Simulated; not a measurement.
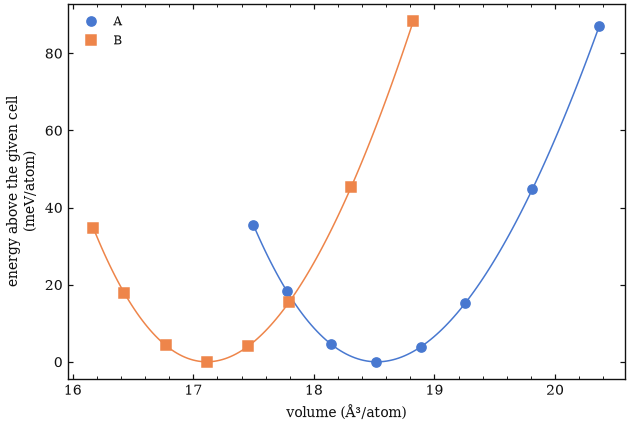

The figure compares two calculations of the energy against volume, each curve from its own zero. The first is for HfPt, space group Pm-3m (No. 221) (cell built by us, not taken from a database).

The cell holds 2 atoms.

Method: plane-wave density functional theory, PAW datasets, Gaussian smearing 0.05 eV: equation of state, the given cell scaled in volume with shape and atoms relaxed at each volume (as far as symmetry leaves them free); third-order Birch-Murnaghan fit. Level: PBE, no spin polarisation.

```csv
setting,value
PAW set,soft_2
wave cutoff,420 eV
k mesh,10×10×10
symmetry use,detected
```

In the second, Pt is replaced by Ru on all its sites, which gives HfRu in the same structure.

### Which of A and B is the second calculation, and what did the change do?

B. The equilibrium volume falls from 18.52 to 17.11 Å³/atom (−7.6 %) and the bulk modulus rises from 181 to 195 GPa (+7.7 %).

V0 and the bulk modulus come from third-order Birch–Murnaghan fits.

Timing: 16 of the runs behind this (PBE single point; inputs of 2 atoms) took 1.2 to 12 s of wall time each (median 1.9 s), on 2 threads of Arm Neoverse V1 or Arm Neoverse V2. The hosts were shared with other jobs. The program was a development build.
